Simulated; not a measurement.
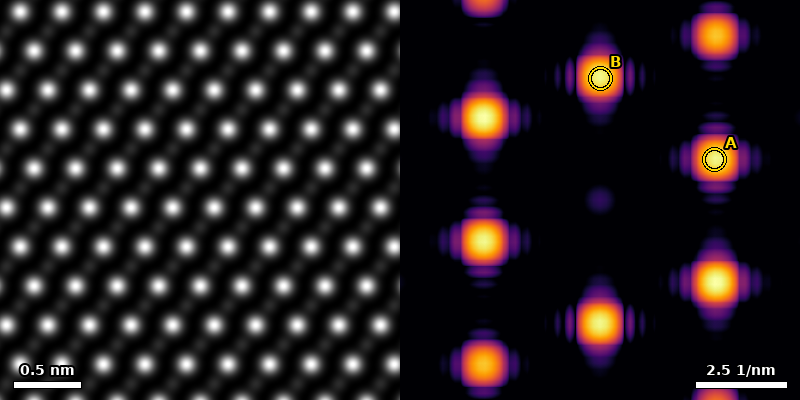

iDPC-like image of a crystal. Simulated as the projected potential of neutral atoms (B = 0.8 Å²) blurred by a 0.86 Å probe, the thin-sample limit of integrated differential phase contrast.

The right panel is the modulus of the image's Fourier transform on a logarithmic scale.

> Which lattice spacings do the marked spots stand for, and what angle do A and B enclose?

A: 2.9 Å, B: 2.9 Å; A and B enclose about 71°.

The crystal is LaO (Fm-3m, No. 225) along [110]; the spots are (1 -1 1) and (1 -1 -1). Structure used: coordinates from a relaxation (final pressure about 5 GPa) with DFT, PAW plane waves, r2scan; the starting structure was generated, so it need not be a known form of this composition.

Cost: the run behind this (2 atoms in its input) needed 15 s of wall time on 2 threads of Intel Xeon Platinum 8375C (Ice Lake). The host was shared, so the time is rough. The program was a development build.
